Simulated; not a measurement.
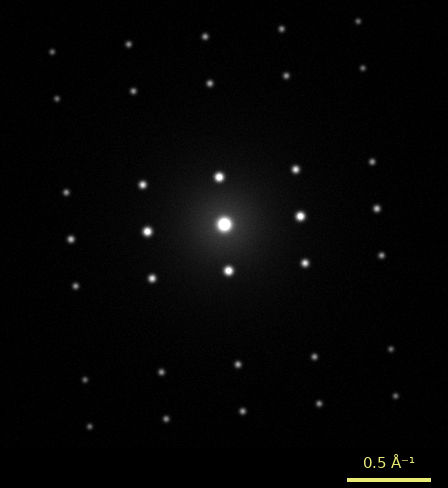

The pattern is a kinematic simulation for 300 kV electrons (no multiple scattering; isotropic B = 1 Å²).

### What net do the spots form, and what spacings does it show?

The spots form a rectangular net whose two shortest vectors correspond to d = 3.53 Å and 2.16 Å, 90.0° apart.

### What is the point symmetry of the pattern, intensities included?

2mm. A zero-layer kinematic pattern is always centrosymmetric (Friedel's law).

### Which crystal and zone produced it?

This cannot be fixed from one zone alone; the pattern is [211] of Ta, space group Fd-3m (No. 227), a = 6.106 Å. The net vectors are -1 1 1 and 0 -2 2. Structure: the input geometry of an electronic-structure calculation (not necessarily at equilibrium); the starting structure was generated, so it need not be a known form of this composition.

Cost: the run behind this (2 atoms in its input) needed 8.8 s of wall time on one thread of Intel Xeon Platinum 8259CL (Skylake/Cascade Lake). The host was shared with other jobs. The program was a development build.
